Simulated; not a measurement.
Here is a crystal structure:

```
Tb Bi
1.0
    -3.02540    3.10000    6.45502
     3.46475   -3.19749    6.72344
     3.16380    3.06748    0.08546
Tb Bi
4 4
Direct
  0.00000 0.00000 0.00000
  0.00154 0.49717 0.53377
  0.48131 0.99867 0.51134
  0.48420 0.49002 0.98903
  0.24157 0.23707 0.00160
  0.23290 0.75857 0.52905
  0.74172 0.26113 0.54846
  0.75032 0.75255 0.98756
```

Q: Give a crystallographic description of this input.

A: The material is TbBi. The atoms as placed leave only P1. It is a distorted form of a face-centred cubic structure, space group Fm-3m (No. 225) within 0.45 Å: rock salt (NaCl type). The cell holds 8 atoms (4 Tb, 4 Bi), Z = 4. Each Tb atom is coordinated by six Bi in a distorted octahedral arrangement at 2.97 to 3.48 Å. Bi is linked to six Tb in a distorted octahedral arrangement at 2.97 to 3.48 Å. The bonds build a three-dimensional framework.

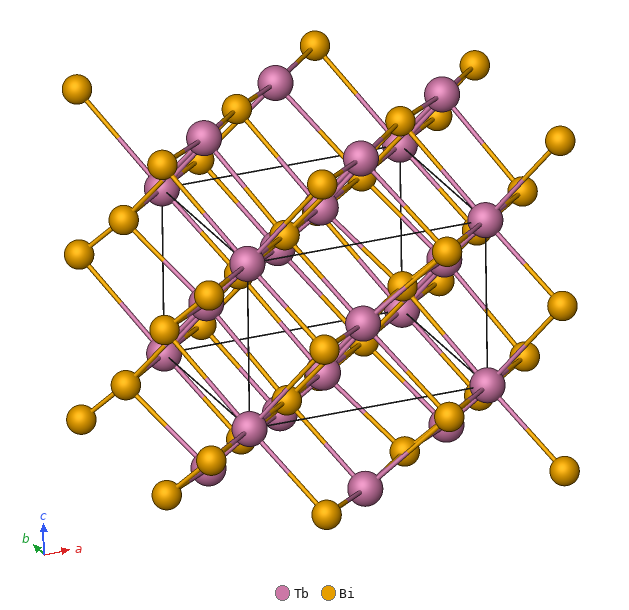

Drawn in the ball-and-stick manner and seen slightly off an axis. The unit cell is drawn as a box. The first bonded neighbours in the surrounding cells are also shown. Colours: terbium pink, bismuth orange.

About the cell: it is a known structure type with the cell strained and the atoms shaken on purpose, and it is unrelaxed. The program was used for an electronic-structure calculation on it.

Cost: the run behind this (8 atoms in its input) took 5.1 min of wall time on 2 threads (processor not recorded). The program was a development build.
